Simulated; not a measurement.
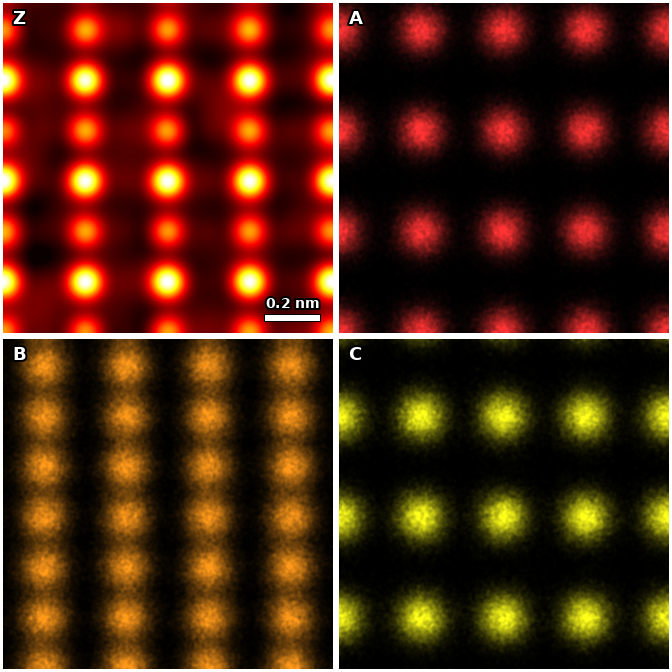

BaSrO$_{2}$ (P4/mmm, No. 123) along [101]. Panel Z: Simulation: incoherent imaging, intensity Z^1.7 per atom, probe width 0.99 Å, thin sample. The probe carries 15 % of its weight in a tail 2.5 times as wide. The display is stretched by a gamma of 0.8; percentages refer to the linear signal. The speckle of an amorphous layer was added. The other panels are simulated element maps (the number of atoms of one element along the beam, blurred by 1.3 Å, with counting noise; each on its own scale, no channelling). Model: coordinates from a relaxation with the program, DFT, r2SCAN, plane waves, PAW; the starting structure was generated, so it need not be a known form of this composition.

```
Sr O Ba
1.0
     3.79957    0.00000    0.00000
     0.00000    3.79957    0.00000
     0.00000    0.00000    5.36847
Sr O Ba
1 2 1
Cartesian
  0.0000 0.0000 0.0000
  0.0000 0.0000 2.6842
  1.8998 1.8998 0.0000
  1.8998 1.8998 2.6842
```

### Which element does each lettered map show?

A: Sr, B: O, C: Ba. The projected cell (3.10 × 3.80 Å, 90°) holds 4 columns: 2 of O, 1 of Sr and 1 of Ba. No column is shared by two of the mapped elements.

Timing: the r2SCAN relaxation behind this (4 atoms in its input) took 19 s on 2 threads of Arm Neoverse V2. Command: `dft run input.yaml --threads 2 --pin off --max-ram 2211MiB --backend cpu --events-out ev --progress --plain --runs-dir out`. The host was shared, so the time is rough. The program was a development build.
